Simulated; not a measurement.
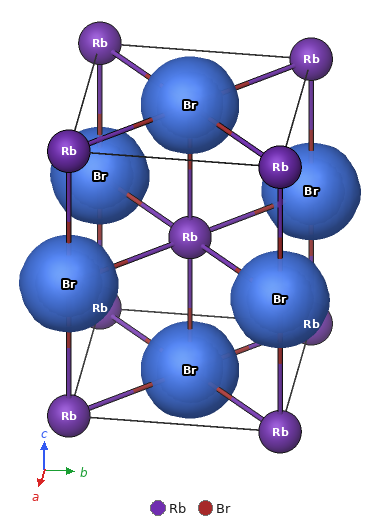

RbBr. Isosurface of the electron localisation function at 0.85 (blue), seen at an oblique angle. Only the valence region is drawn (cores and ρ < 0.01 e/Å³ removed). Sticks mark near contacts.

Space group I4/mmm; started from the rocksalt prototype, which need not be the ambient phase; changed on purpose from its base cell (epitaxial xy strain -1.5%).

Theory: DFT, HSE06, plane waves, PAW.

```
Rb Br
1.0
     3.40891   -3.40891    0.00000
     3.40891    3.40891    0.00000
     0.00000    0.00000    6.94998
Rb Br
2 2
Direct
  0.00000 0.00000 0.00000
  0.50000 0.50000 0.50000
  0.50000 0.50000 0.00000
  0.00000 0.00000 0.50000
```

Identify the bonds, lone pairs and shells in this picture.

The ELF exceeds this value in two regions wrapped around Br (the valence shell of each), counted in one cell of 4 atoms. Regions shared between cells count once.

Values along some short contacts:
Rb–Br (3.41 Å): the ELF is about 0.05 at the midpoint; a closed-shell, largely ionic contact. Rb–Br (3.47 Å): the ELF is about 0.05 at the midpoint: an ionic contact with no shared pair.

Does the calculation give a band gap?

It is gapped, with a Kohn–Sham gap of 5.5 eV on the k-point mesh, an upper bound to the gap of this method.

Run time: the HSE06 single point behind this (2 atoms in its input) took 11 s of wall time on 4 threads of Arm Neoverse V2, with a peak memory of 0.85 GiB. Command: `dft run input.yaml --threads 4 --pin off --max-ram 4608MiB --backend cpu --events-out ev --progress --plain --runs-dir out`. The host was shared, so the time is rough. The program was a development build.
